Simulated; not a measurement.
```yaml
crystal:
  lattice:
    - [3.23379, 0.00000, 0.00000]
    - [0.00000, 3.28901, 0.00000]
    - [0.00000, 0.00000, 8.22441]
  atoms:
    - { symbol: B, position: [0.50000, 0.50000, 0.17473] }
    - { symbol: B, position: [0.50000, 0.50000, 0.82527] }
    - { symbol: B, position: [0.00000, 0.00000, 0.50000] }
    - { symbol: As, position: [0.50000, 0.00000, 0.32330] }
    - { symbol: As, position: [0.00000, 0.50000, 0.00000] }
    - { symbol: As, position: [0.50000, 0.00000, 0.67670] }
```

Space group Pmmm; a structure generated by program, which may or may not match a known phase.

Theory: DFT PBE, scalar-relativistic, plane waves, PAW.

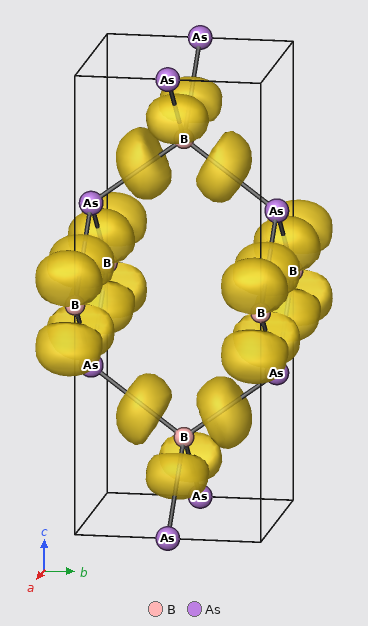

BAs. Isosurface of the electron localisation function at 0.7 (yellow), seen slightly off an axis. Core shells and regions of very low density are left out. Sticks mark near contacts.

### Describe the localisation domains.

The surface consists of twelve regions between bonded As–B atoms, counted in one cell of 6 atoms. Any copies at cell faces, edges or corners count once.

Values along some short contacts:
B–As (2.05 Å): the ELF peaks at about 0.90 between the atoms. B–As (2.16 Å): the ELF peaks at about 0.85 between the atoms.

### Does the calculation give a band gap?

It is metallic or semimetallic at this level of theory: no gap opens.

Timing: the PBE cell relaxation behind this (6 atoms in its input) took 2.5 min on one thread of Intel Xeon Platinum 8488C (Sapphire Rapids), with a peak memory of 0.7 GiB. The command was `dft run input.yaml --threads 1 --pin off --max-ram 2048MiB --backend cpu --events-out ev --progress --plain --runs-dir out`. The host was shared with other jobs. The program was a development build.
